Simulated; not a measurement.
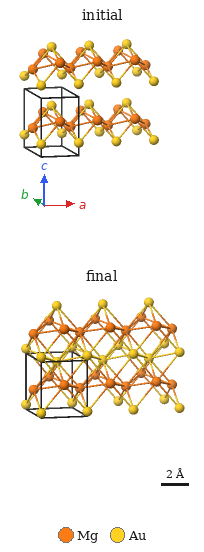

The structure of a crystal of MgAu (built on the random type) (coarse preliminary run) before (top) and after (bottom) a relaxation, at one scale.

A ball-and-stick model of the cell of the calculation, repeated 3 × 1 × 2 with one cell outlined, seen slightly off an axis.

Case: random cell with space group Pmmn (No. 59).

The calculation used DFT PBE, scalar-relativistic, plane waves, PAW. Set-up: plane-wave cutoff 420 eV; k-point mesh 6 × 4 × 4; occupations gaussian; smearing width 0.1 eV; no spin polarisation; cell and atoms relaxed; force threshold 0.04 eV/Å; at most 70 steps.

**Describe what moved and what it gained.**

The energy falls by 726 meV per atom in 12 accepted moves (14 points after the start). Largest force component: 5.6 eV/Å at the start, 0.015 eV/Å at the end. Pressure: 26.26 GPa at the start and 0.12 GPa at the end. The SCF was repeated twice at an unchanged geometry on a basis and grid sized afresh for the cell, which shifted the energy by 6.1 meV per atom at most. The largest moves relative to the cell, 0.58 Å, are those of Au atoms. By element the largest moves are Au 0.58 Å, Mg 0.07 Å. The volume changes by +5.6 %, with a 2.977 → 3.657 Å (+22.8 %), b 5.241 → 4.731 Å (−9.7 %), c 4.560 → 4.342 Å (−4.8 %). Near-neighbour distances that change, for instance: Au–Mg 2.253 → 2.794 Å, Au–Au 3.610 → 3.080 Å, Au–Mg 3.232 → 2.882 Å, Mg–Mg 3.121 → 3.055 Å. Bond angles that change, for instance: Mg–Au–Mg 142.8° → 115.7°, Mg–Au–Mg 76.2° → 66.3°. The space group stays Pmmn (No. 59). The run took 46 s on 1 thread of INTEL(R) XEON(R) PLATINUM 8581C CPU @ 2.10GHz (Emerald Rapids) (shared host), peak memory 0.42 GiB.
